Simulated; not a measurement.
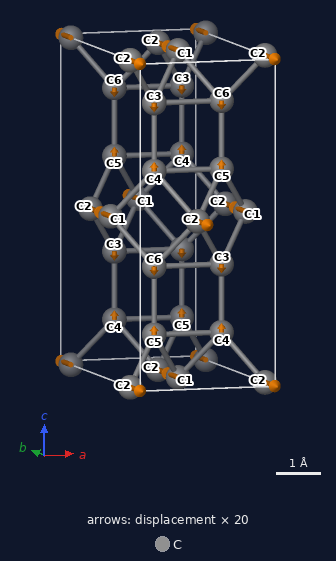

A relaxation of solid C (a generated structure, set up in Fmmm) (coarse preliminary run). The starting structure is drawn; orange arrows show the displacements (the part carried along by the change of the cell is left out), magnified 20 times.

The picture is a ball-and-stick view of the conventional cell (4 times the calculation's cell), seen slightly off an axis. Lengths and directions refer to the drawn axes.

Level of theory: DFT PBE, scalar-relativistic, plane waves, PAW.

Input file:
```yaml
crystal:
  lattice:
    - [0.0, 3.06301644, 3.74235281]
    - [1.60334313, 0.0, 3.74235281]
    - [1.60334313, 3.06301644, 0.0]
  atoms:
    - { symbol: C, position: [0.87276577, 0.12723423, 0.87276577] }
    - { symbol: C, position: [0.12723423, 0.87276577, 0.12723423] }
    - { symbol: C, position: [0.85413786, 0.85413786, 0.64586214] }
    - { symbol: C, position: [0.64586214, 0.64586214, 0.85413786] }
    - { symbol: C, position: [0.14586214, 0.14586214, 0.35413786] }
    - { symbol: C, position: [0.35413786, 0.35413786, 0.14586214] }
basis:
  ecutwfc: 420
kpoints:
  mp_grid: { grid: [6, 6, 6] }
hamiltonian:
  xc: pbe
scf:
  occupations: { method: gaussian, width: 0.1 }
  lower_state_search: "off"
output:
  forces: true
  stress: true
  eigenvalues: true
relax:
  adjacent_minimum: "off"
  f_tol: 0.04
  max_steps: 70
  cell: { stress_tol: 0.4 }
```

Launched with:
```bash
dft run input.yaml --threads 1 --pin off --max-ram 2560MiB --backend cpu --events-out ev --progress --plain --runs-dir out
```

What happened in the run?

The energy falls by 3.459 eV per cell of the calculation in 10 accepted moves (13 points after the start). Largest force component: 7.3 eV/Å at the start, 0.0018 eV/Å at the end. Pressure: 48.92 GPa at the start and 0.02 GPa at the end. At 3 points the geometry stayed and the basis and grid were re-selected for the new cell (energy shift of 0.149 eV per cell of the calculation at most each time). The largest moves relative to the cell, 0.050 Å, are those of C1 and C2. C1 goes along +b. Cell: a 3.207 → 3.849 Å (+20.0 %), b 6.126 → 6.340 Å (+3.5 %), c 7.485 → 6.915 Å (−7.6 %). Volume +14.8 %. Near-neighbour distances that change, for instance: C3–C6 1.603 → 1.925 Å, C3–C4 1.559 → 1.419 Å, C1–C3 1.549 → 1.628 Å, C1–C2 1.559 → 1.514 Å. Bond angles that change, for instance: C1–C3–C2 90.4° → 102.5°, C3–C2–C5 89.6° → 77.5°, C3–C2–C6 62.3° → 72.5°. The space group stays Fmmm (No. 69). Cost: 25 s on 1 thread of Arm Neoverse V2, on a shared host, peak memory 0.31 GiB.
